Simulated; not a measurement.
**Single-point calculation, with input and output: Ti36O72 (part 2 of 2)**

The same run, continued: Ti36O72 (108 atoms in the cell); DFT, r2SCAN, PAW, plane waves; cutoff 500 eV, 1×1×1 k-mesh, Fermi–Dirac smearing of 0.01 eV. The structure was built on a prototype by a generator.

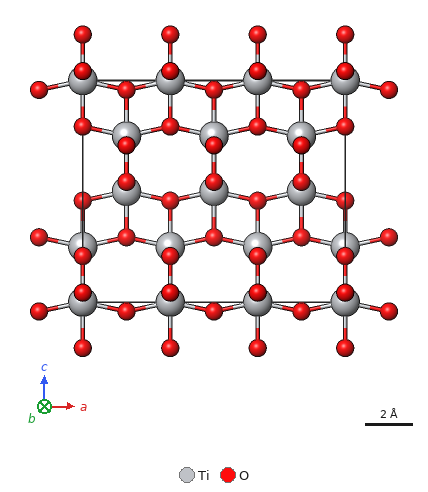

Fig. 1: The structure as given in the input (ball-and-stick view of the cell of the calculation, along the b axis; bonded neighbours outside the cell are drawn too).

## Output, continued
```
--- Forces (eV/Å), atoms counted from 1 ---
  atom   1  Ti     0.00001289    -0.00001289     0.00000000
  atom   2  Ti     0.00001289    -0.00001289     0.00000000
  atom   3  Ti     0.00001289    -0.00001289     0.00000000
  atom   4  Ti     0.00001289    -0.00001289     0.00000000
  atom   5  Ti     0.00001289    -0.00001289     0.00000000
  atom   6  Ti     0.00001289    -0.00001289     0.00000000
  atom   7  Ti     0.00001289    -0.00001289     0.00000000
  atom   8  Ti     0.00001289    -0.00001289     0.00000000
  atom   9  Ti     0.00001289    -0.00001289     0.00000000
  atom  10  Ti    -0.00001289     0.00001289    -0.00000000
  atom  11  Ti    -0.00001289     0.00001289    -0.00000000
  atom  12  Ti    -0.00001289     0.00001289    -0.00000000
  atom  13  Ti    -0.00001289     0.00001289    -0.00000000
  atom  14  Ti    -0.00001289     0.00001289    -0.00000000
  atom  15  Ti    -0.00001289     0.00001289    -0.00000000
  atom  16  Ti    -0.00001289     0.00001289    -0.00000000
  atom  17  Ti    -0.00001289     0.00001289    -0.00000000
  atom  18  Ti    -0.00001289     0.00001289    -0.00000000
  atom  19  Ti    -0.00001289     0.00001289    -0.00000000
  atom  20  Ti    -0.00001289     0.00001289    -0.00000000
  atom  21  Ti    -0.00001289     0.00001289    -0.00000000
  atom  22  Ti    -0.00001289     0.00001289    -0.00000000
  atom  23  Ti    -0.00001289     0.00001289    -0.00000000
  atom  24  Ti    -0.00001289     0.00001289    -0.00000000
  atom  25  Ti    -0.00001289     0.00001289    -0.00000000
  atom  26  Ti    -0.00001289     0.00001289    -0.00000000
  atom  27  Ti    -0.00001289     0.00001289    -0.00000000
  atom  28  Ti     0.00001289    -0.00001289     0.00000000
  atom  29  Ti     0.00001289    -0.00001289     0.00000000
  atom  30  Ti     0.00001289    -0.00001289     0.00000000
  atom  31  Ti     0.00001289    -0.00001289     0.00000000
  atom  32  Ti     0.00001289    -0.00001289     0.00000000
  atom  33  Ti     0.00001289    -0.00001289     0.00000000
  atom  34  Ti     0.00001289    -0.00001289     0.00000000
  atom  35  Ti     0.00001289    -0.00001289     0.00000000
  atom  36  Ti     0.00001289    -0.00001289     0.00000000
  atom  37  O     -0.00000569     0.00001284     0.10524315
  atom  38  O     -0.00000569     0.00001284     0.10524315
  atom  39  O     -0.00000569     0.00001284     0.10524315
  atom  40  O     -0.00000569     0.00001284     0.10524315
  atom  41  O     -0.00000569     0.00001284     0.10524315
  atom  42  O     -0.00000569     0.00001284     0.10524315
  atom  43  O     -0.00000569     0.00001284     0.10524315
  atom  44  O     -0.00000569     0.00001284     0.10524315
  atom  45  O     -0.00000569     0.00001284     0.10524315
  atom  46  O      0.00001284    -0.00000569     0.10524315
  atom  47  O      0.00001284    -0.00000569     0.10524315
  atom  48  O      0.00001284    -0.00000569     0.10524315
  atom  49  O      0.00001284    -0.00000569     0.10524315
  atom  50  O      0.00001284    -0.00000569     0.10524315
  atom  51  O      0.00001284    -0.00000569     0.10524315
  atom  52  O      0.00001284    -0.00000569     0.10524315
  atom  53  O      0.00001284    -0.00000569     0.10524315
  atom  54  O      0.00001284    -0.00000569     0.10524315
  atom  55  O      0.00000569    -0.00001284    -0.10524315
  atom  56  O      0.00000569    -0.00001284    -0.10524315
  atom  57  O      0.00000569    -0.00001284    -0.10524315
  atom  58  O      0.00000569    -0.00001284    -0.10524315
  atom  59  O      0.00000569    -0.00001284    -0.10524315
  atom  60  O      0.00000569    -0.00001284    -0.10524315
  atom  61  O      0.00000569    -0.00001284    -0.10524315
  atom  62  O      0.00000569    -0.00001284    -0.10524315
  atom  63  O      0.00000569    -0.00001284    -0.10524315
  atom  64  O     -0.00001284     0.00000569    -0.10524315
  atom  65  O     -0.00001284     0.00000569    -0.10524315
  atom  66  O     -0.00001284     0.00000569    -0.10524315
  atom  67  O     -0.00001284     0.00000569    -0.10524315
  atom  68  O     -0.00001284     0.00000569    -0.10524315
  atom  69  O     -0.00001284     0.00000569    -0.10524315
  atom  70  O     -0.00001284     0.00000569    -0.10524315
  atom  71  O     -0.00001284     0.00000569    -0.10524315
  atom  72  O     -0.00001284     0.00000569    -0.10524315
  atom  73  O     -0.00001284     0.00000569    -0.10524315
  atom  74  O     -0.00001284     0.00000569    -0.10524315
  atom  75  O     -0.00001284     0.00000569    -0.10524315
  atom  76  O     -0.00001284     0.00000569    -0.10524315
  atom  77  O     -0.00001284     0.00000569    -0.10524315
  atom  78  O     -0.00001284     0.00000569    -0.10524315
  atom  79  O     -0.00001284     0.00000569    -0.10524315
  atom  80  O     -0.00001284     0.00000569    -0.10524315
  atom  81  O     -0.00001284     0.00000569    -0.10524315
  atom  82  O      0.00001284    -0.00000569     0.10524315
  atom  83  O      0.00001284    -0.00000569     0.10524315
  atom  84  O      0.00001284    -0.00000569     0.10524315
  atom  85  O      0.00001284    -0.00000569     0.10524315
  atom  86  O      0.00001284    -0.00000569     0.10524315
  atom  87  O      0.00001284    -0.00000569     0.10524315
  atom  88  O      0.00001284    -0.00000569     0.10524315
  atom  89  O      0.00001284    -0.00000569     0.10524315
  atom  90  O      0.00001284    -0.00000569     0.10524315
  atom  91  O      0.00000569    -0.00001284    -0.10524315
  atom  92  O      0.00000569    -0.00001284    -0.10524315
  atom  93  O      0.00000569    -0.00001284    -0.10524315
  atom  94  O      0.00000569    -0.00001284    -0.10524315
  atom  95  O      0.00000569    -0.00001284    -0.10524315
  atom  96  O      0.00000569    -0.00001284    -0.10524315
  atom  97  O      0.00000569    -0.00001284    -0.10524315
  atom  98  O      0.00000569    -0.00001284    -0.10524315
  atom  99  O      0.00000569    -0.00001284    -0.10524315
  atom 100  O     -0.00000569     0.00001284     0.10524315
  atom 101  O     -0.00000569     0.00001284     0.10524315
  atom 102  O     -0.00000569     0.00001284     0.10524315
  atom 103  O     -0.00000569     0.00001284     0.10524315
  atom 104  O     -0.00000569     0.00001284     0.10524315
  atom 105  O     -0.00000569     0.00001284     0.10524315
  atom 106  O     -0.00000569     0.00001284     0.10524315
  atom 107  O     -0.00000569     0.00001284     0.10524315
  atom 108  O     -0.00000569     0.00001284     0.10524315
  max |Σ_I F_I| component: 5.55e-17 eV/Å
--- Band table (eV) ---
  k-point 0: bands = ["-51.5589", "-51.5495", "-51.5495", "-51.5495", "-51.5495", "-51.5402", "-51.5402", "-51.5402", "-51.5402", "-51.5343", ... 330 levels left out ..., "4.8545", "4.8545", "4.8545", "4.8545", "4.8994", "4.8994", "4.8994", "4.8994", "4.9036", "4.9036", "4.9312", "4.9312", "4.9452", "5.3226", "5.3226", "5.3226", "5.3226", "5.3547", "5.3547", "5.3547", "5.3547", "5.4308", "5.4308", "5.4308", "5.4308", "5.4308", "5.4308", "5.4308", "5.4308",
      "5.4492", "5.4492", "5.4492", "5.4492", "5.6126", "5.6126", "5.7140", "5.7140", "5.7140", "5.7140", "5.7172", "5.7172", "6.0103", "6.0103", "6.0103", "6.0103", "6.0522", "6.0522", "6.0522", "6.0522", "6.1588", "6.1588", "6.1588", "6.1588", "6.1659", "6.1659", "6.1659", "6.1659", "6.1890", "6.2277", "6.2277", "6.2441", "6.2441", "6.2441", "6.2441", "6.2804", "6.2804", "6.2804", "6.2804", "6.3428",
      "6.3428", "6.3428", "6.3428", "6.4063", "6.4063", "6.4063", "6.4063", "6.5289", "6.5289", "6.7939", "6.7939", "6.7939", "6.7939", "6.7939", "6.7939", "6.7939", "6.7939", "6.8901", "6.8901", "6.9055", "6.9055", "6.9055", "6.9055", "9.5548", "9.9063", "9.9063", "10.2821", "10.4644", "10.4644", "10.4644", "10.4644", "10.4712", "10.4712", "10.4712", "10.4712", "10.6270", "10.6270", "10.6270", "10.6270", "10.6392",
      "10.6392", "10.6392", "10.6392", "10.6392", "10.6392", "10.6392", "10.6392", "10.7332", "10.7332", "10.7332", "10.7332", "10.8124", "10.8124", "10.8124", "10.8124", "10.8427", "10.8427", "10.8427", "10.8427", "10.8917", "10.8917", "10.8917", "10.8917", "10.9373", "10.9373", "10.9373", "10.9373", "10.9892", "10.9892", "10.9892", "10.9892", "10.9907", "10.9907", "10.9907", "10.9907", "11.0426", "11.0426", "11.0426", "11.0426", "11.0426",
      "11.0426", "11.0427", "11.0427", "11.0650", "11.0650", "11.0650", "11.0650", "11.2369", "11.2369", "11.2369", "11.2369", "11.2374", "11.2374", "11.3963", "11.3963", "11.3963", "11.3963", "11.4400", "11.4400", "11.4400", "11.4400", "11.4816", "11.4816", "11.4847", "11.4847", "11.7434", "11.7434", "11.7671", "11.7671", "11.7671", "11.7671", "11.8655", "11.8655", "11.8655", "11.8655", "11.8923", "11.8923", "11.8923", "11.8923", "11.8923",
      "11.8923", "11.8923", "11.8923", "11.9447", "11.9447", "11.9447", "11.9447", "12.0788", "12.0788", "12.0788", "12.0788"]
--- Löwdin populations: 108 sites ---
  site symbol       q [e]
     0     Ti     10.5523
     1     Ti     10.5523
     2     Ti     10.5523
     3     Ti     10.5523
     4     Ti     10.5523
     5     Ti     10.5523
     6     Ti     10.5523
     7     Ti     10.5523
     8     Ti     10.5523
     9     Ti     10.5523
    10     Ti     10.5523
    11     Ti     10.5523
    12     Ti     10.5523
    13     Ti     10.5523
    14     Ti     10.5523
    15     Ti     10.5523
    16     Ti     10.5523
    17     Ti     10.5523
    18     Ti     10.5523
    19     Ti     10.5523
    20     Ti     10.5523
    21     Ti     10.5523
    22     Ti     10.5523
    23     Ti     10.5523
    24     Ti     10.5523
    25     Ti     10.5523
    26     Ti     10.5523
    27     Ti     10.5523
    28     Ti     10.5523
    29     Ti     10.5523
    30     Ti     10.5523
    31     Ti     10.5523
    32     Ti     10.5523
    33     Ti     10.5523
    34     Ti     10.5523
    35     Ti     10.5523
    36      O      6.6818
    37      O      6.6818
    38      O      6.6818
    39      O      6.6818
    40      O      6.6818
    41      O      6.6818
    42      O      6.6818
    43      O      6.6818
    44      O      6.6818
    45      O      6.6818
    46      O      6.6818
    47      O      6.6818
    48      O      6.6818
    49      O      6.6818
    50      O      6.6818
    51      O      6.6818
    52      O      6.6818
    53      O      6.6818
    54      O      6.6818
    55      O      6.6818
    56      O      6.6818
    57      O      6.6818
    58      O      6.6818
    59      O      6.6818
    60      O      6.6818
    61      O      6.6818
    62      O      6.6818
    63      O      6.6818
    64      O      6.6818
    65      O      6.6818
    66      O      6.6818
    67      O      6.6818
    68      O      6.6818
    69      O      6.6818
    70      O      6.6818
    71      O      6.6818
    72      O      6.6818
    73      O      6.6818
    74      O      6.6818
    75      O      6.6818
    76      O      6.6818
    77      O      6.6818
    78      O      6.6818
    79      O      6.6818
    80      O      6.6818
    81      O      6.6818
    82      O      6.6818
    83      O      6.6818
    84      O      6.6818
    85      O      6.6818
    86      O      6.6818
    87      O      6.6818
    88      O      6.6818
    89      O      6.6818
    90      O      6.6818
    91      O      6.6818
    92      O      6.6818
    93      O      6.6818
    94      O      6.6818
    95      O      6.6818
    96      O      6.6818
    97      O      6.6818
    98      O      6.6818
    99      O      6.6818
   100      O      6.6818
   101      O      6.6818
   102      O      6.6818
   103      O      6.6818
   104      O      6.6818
   105      O      6.6818
   106      O      6.6818
   107      O      6.6818
  spilling = 0.003505 (of n_electrons = 864.000000)
```

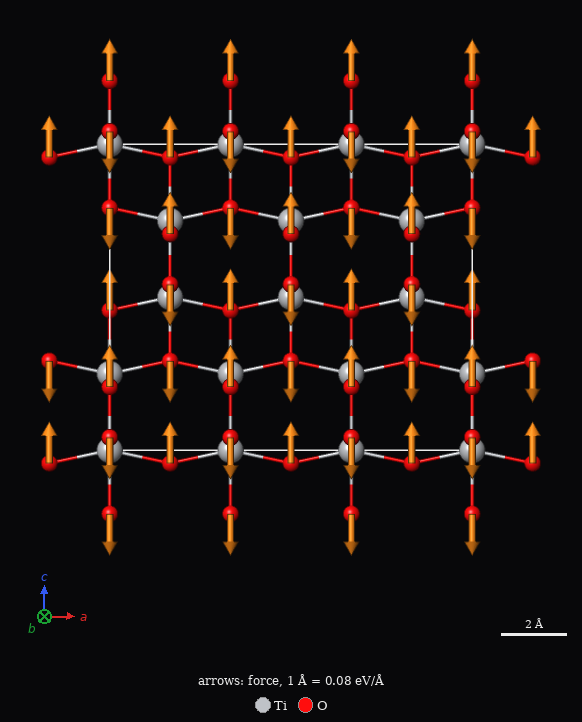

Fig. 2: Forces on the atoms as orange arrows (ball-and-stick view of the cell of the calculation, along the b axis; bonded neighbours outside the cell are drawn too). The largest act on all 72 O atoms (0.11 eV/Å). Atoms are counted from 1 in the order of the input and aren't labelled in the picture. 

## Summary

```csv
quantity,value
outcome,converged
space group (tolerance 0.01 Å),I4₁/amd (141)
electrons treated,864
free energy,−131268.2099 eV
Fermi energy,8.238 eV
largest force (length of the vector),0.105 eV/Å
hardware,"7 CPU threads, shared host"
wall time,39 s (CPU time 4.2 min)
peak memory,6.1 GiB
```

Notes on the run: the structure was made exactly symmetric; near-symmetries of the structure were not used. The k-point mesh may be coarse for a cell of this size, so the results may not be converged.
